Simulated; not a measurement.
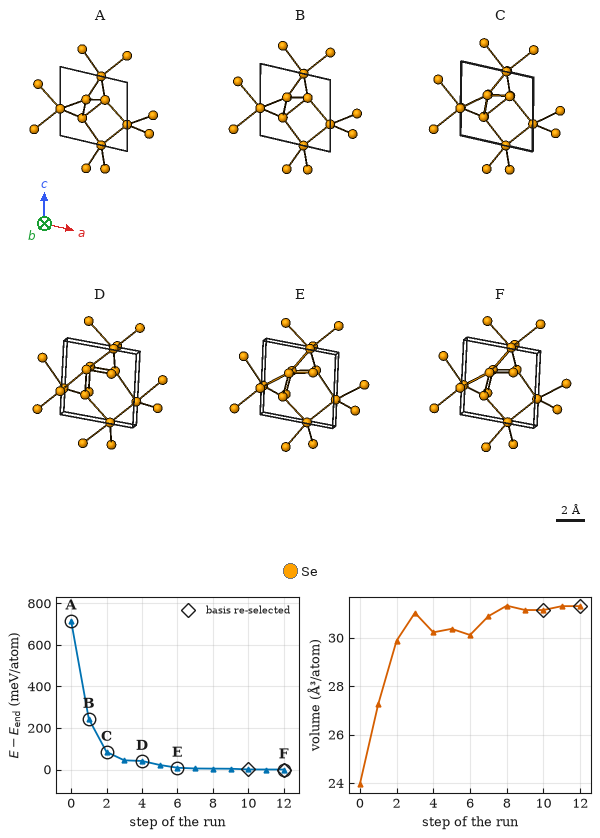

Frames of a relaxation of crystalline Se (a generated structure, set up in R32) (coarse preliminary run), marked on the history of the run. The picture is a ball-and-stick view of the cell of the calculation, seen along the b axis.

Level of theory: DFT PBE, scalar-relativistic, plane waves, PAW.

The input:
```yaml
crystal:
  lattice:
    - [3.8775386, 2.23869795, 2.29876272]
    - [-3.8775386, 2.23869795, 2.29876272]
    - [0.0, -4.47739591, 2.29876272]
  atoms:
    - { symbol: Se, position: [0.32954438, 0.32954438, 0.32954438] }
    - { symbol: Se, position: [0.67045562, 0.67045562, 0.67045562] }
    - { symbol: Se, position: [0.61217956, 0.38782044, 0.0] }
    - { symbol: Se, position: [0.0, 0.61217956, 0.38782044] }
    - { symbol: Se, position: [0.38782044, 0.0, 0.61217956] }
basis:
  ecutwfc: 420
kpoints:
  mp_grid: { grid: [6, 6, 6] }
hamiltonian:
  xc: pbe
scf:
  occupations: { method: gaussian, width: 0.1 }
  lower_state_search: "off"
output:
  forces: true
  stress: true
  eigenvalues: true
relax:
  adjacent_minimum: "off"
  f_tol: 0.04
  max_steps: 70
  cell: { stress_tol: 0.4 }
```

Run as
```bash
dft run input.yaml --threads 1 --pin off --max-ram 2560MiB --backend cpu --events-out ev --progress --plain --runs-dir out
```

> What happens along the run?

Over 10 accepted moves (12 points after the start) the energy falls by 718 meV per atom. Largest force component: 3.3 eV/Å at the start, 0.0058 eV/Å at the end. The pressure goes from 28.19 to 0.00 GPa. The SCF was repeated twice at an unchanged geometry on a basis and grid sized afresh for the cell, which shifted the energy by 3.3 meV per atom at most. The largest moves relative to the cell, 0.28 Å, are those of Se1 and Se2. Se2 goes along [1 1 1]. The drawn cell changes as follows: a = b = c 5.033 → 5.427 Å (+7.8 %), α 100.8° → 96.4°, β 100.8° → 96.4°, γ 100.8° → 96.4°; the volume changes by +30.8 %. Among the contacts that change: Se1–Se2 2.351 → 3.380 Å, Se1–Se3 3.343 → 3.998 Å, Se3–Se4 2.412 → 2.808 Å, Se1–Se3 (another image) 2.402 → 2.580 Å. Bonds break: Se1–Se2 (2.35 → 3.38 Å). Among the angles between lasting bonds that change: Se4–Se3–Se5 149.5° → 161.5°, Se1–Se3–Se5 103.1° → 91.8°, Se1–Se3–Se4 87.9° → 95.7°. The space group stays R32 (No. 155). From step 0 to 1: Se atoms move most (0.06 Å), volume +13.8 %, energy −474 meV per atom. From step 1 to 2: Se atoms move most (0.08 Å), volume +9.6 %, energy −159 meV per atom. From step 2 to 4: Se atoms move most (0.33 Å), volume +1.2 %, energy −43.6 meV per atom. From step 4 to 6: Se atoms move most (0.33 Å), volume −0.4 %, energy −32.8 meV per atom. From step 6 to 12: Se atoms move most (0.07 Å), volume +4.0 %, energy −8.4 meV per atom.

Timing: the PBE cell relaxation behind this (5 atoms in its input) took 4.9 min (wall time) on one thread of Arm Neoverse V1, with a peak memory of 0.45 GiB. The host was shared with other jobs. The program was a development build.
